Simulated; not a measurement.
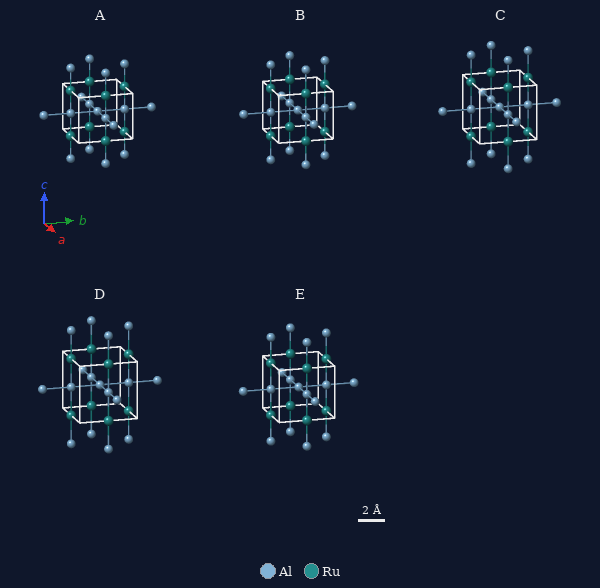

5 geometries from one relaxation of a crystal of Al$_{3}$Ru$_{2}$ (a generated structure, set up in P4/mmm) (coarse preliminary run), in shuffled order. A ball-and-stick model of the cell of the calculation, seen slightly off an axis.

Theory: DFT PBE, scalar-relativistic, plane waves, PAW. Set-up: plane-wave cutoff 420 eV; k-point mesh 4 × 4 × 6; occupations gaussian; smearing width 0.1 eV; no spin polarisation; cell and atoms relaxed; force threshold 0.04 eV/Å; at most 70 steps.

Put them in the order of the run, from the start to the converged end.

A, B, E, C, D. They are steps 0, 1, 3, 4, 10, at +9.003 eV per cell of the calculation, +5.261 eV per cell of the calculation, +1.166 eV per cell of the calculation, +0.357 eV per cell of the calculation relative to the last. The atoms keep their places relative to the cell (all moves are under 0.005 Å). Cell: a = b 4.411 → 4.708 Å (+6.7 %), c 3.684 → 4.611 Å (+25.2 %). Volume +42.5 %. Among the contacts that change: Al–Ru 1.842 → 2.306 Å, Al–Al 2.206 → 2.354 Å. The space group stays P4/mmm (No. 123). Over 8 accepted moves (10 points after the start) the energy falls by 9.003 eV per cell of the calculation. All forces vanish by symmetry, so only the cell relaxes. Pressure: 81.86 GPa at the start and 0.02 GPa at the end. At 2 points the geometry stayed and the basis and grid were re-selected for the new cell (energy shift of 0.200 eV per cell of the calculation at most each time). Cost: 75 s on 1 thread of Intel(R) Xeon(R) Processor @ 2.50GHz (Skylake/Cascade Lake) (shared host), peak memory 0.4 GiB.
